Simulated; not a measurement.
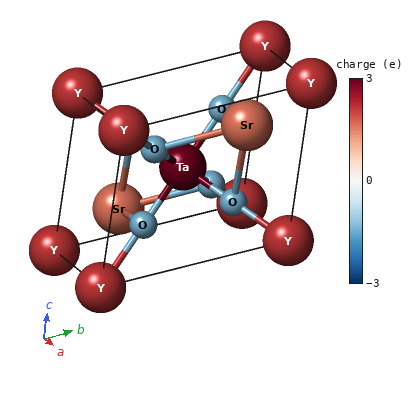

Shown here is a ball-and-stick view of the crystal, taken slightly off an axis. Lines trace the edges of the simulation cell. The atoms of this Sr2YTaO6 cell are coloured by their Bader charge.

Setup: unnamed code, DFT, PAW plane waves, PBE; an energy cutoff of 420 eV, the zone sampled with 6×6×6 points, cold smearing of 0.048 eV, no spin polarisation. The pressure of the cell is 15 GPa.

Question: What charges do the elements carry?

Answer: Most positive: Ta; most negative: O. Charges: about Sr +1.6 e; Y +2.1 e; Ta +2.9 e; O -1.4 e. The transfer is large, as in an ionic solid.

About the cell: it is a generated cell, made by putting these elements into a known structure type (the compound may or may not exist in this form), and it is unrelaxed. It was the input of a calculation with the program.

At this level of theory the cell isn't at rest (compressed, at 15 GPa), so its distances can differ from those at equilibrium, the more so the softer the solid.

Run time: the run behind this (10 atoms in its input) took 61 s (wall time) on one thread (processor not recorded). The program was a development build.
